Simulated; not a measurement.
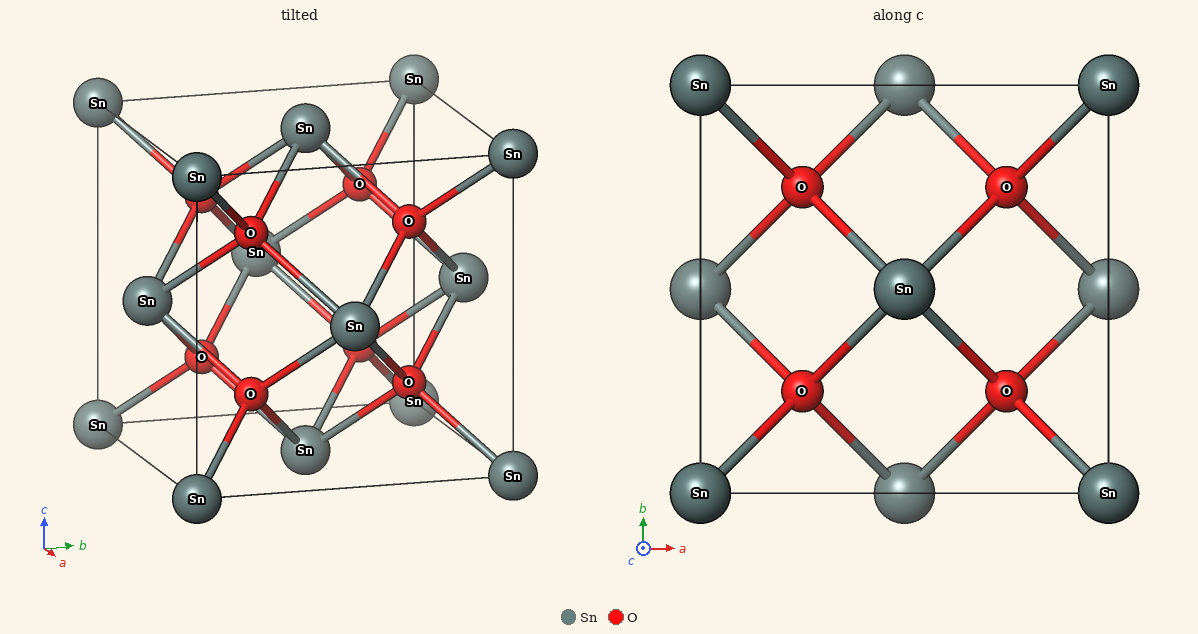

The figure gives a ball-and-stick picture of the atoms, viewed slightly off an axis and along the c axis. The conventional unit cell is drawn as a box.

SnO₂, fluorite (CaF₂ type), space group Fm-3m (No. 225), a = 5.067 Å, b = 5.067 Å, c = 5.067 Å, α = 90.00°, β = 90.00°, γ = 90.00°. The structure comes from a structure type filled with these elements by a generator (whether the compound takes this form wasn't checked). Earlier steps of the study may have refined or changed the cell and positions. The program was used for an electronic-structure calculation on it.

This one geometry was computed with an electronic-structure code (DFT, plane waves, PAW) at six levels of theory: LC-wPBE, LDA, PBE0, PBE, r2SCAN0 and r2SCAN. It was relaxed beforehand with r2SCAN.

Question: Which level gives the highest pressure at this volume, and what does that say about its equilibrium volume?

Answer: Highest: PBE (9.3 GPa), which points to the largest equilibrium volume. Lowest, with the smallest volume: LC-wPBE (-8.3 GPa) and r2SCAN0 (-8.0 GPa). Levels within 0.5 GPa of each other can't be told apart.

Question: How does the band gap change with the level of theory?

Answer: LDA: a gap of 0.17 eV, indirect; PBE: a gap of 0.29 eV, indirect; r2SCAN: a gap of 0.84 eV, indirect; PBE0: a gap of 2.37 eV, indirect; r2SCAN0: a gap of 2.79 eV, indirect; LC-wPBE: a gap of 7.02 eV, indirect.

Question: Collect the results in a table.

Answer:
| level | cutoff (eV) | k-mesh of the run's cell | gap (eV) | pressure (GPa) |
| --- | --- | --- | --- | --- |
| LC-wPBE | 420 | 6×6×6 | 7.02 | -8.3 |
| LDA | 420 | 8×8×8 | 0.17 | -3.5 |
| PBE0 | 420 | 6×6×6 | 2.37 | -2.8 |
| PBE | 420 | 8×8×8 | 0.29 | 9.3 |
| r2SCAN0 | 500 | 6×6×6 | 2.79 | -8.0 |
| r2SCAN | 500 | 8×8×8 | 0.84 | 0.0 |

Gaps are taken on the k-mesh or band path of each run.

Wall time of the runs with 3 atoms in the input: LDA single point, 0.8 s; PBE band structure, 1 s; r2SCAN single point, 2 s; LC-wPBE single point, 22 s; PBE0 single point, 42 s; r2SCAN0 single point, 64 s. They ran on 2 threads of Arm Neoverse V1. Launch command: `dft run input.yaml --threads 2 --pin off --max-ram 2211MiB --backend cpu --events-out ev --progress --plain --runs-dir out`. This isn't a like-for-like benchmark. The hosts were shared, and the program was a development build.
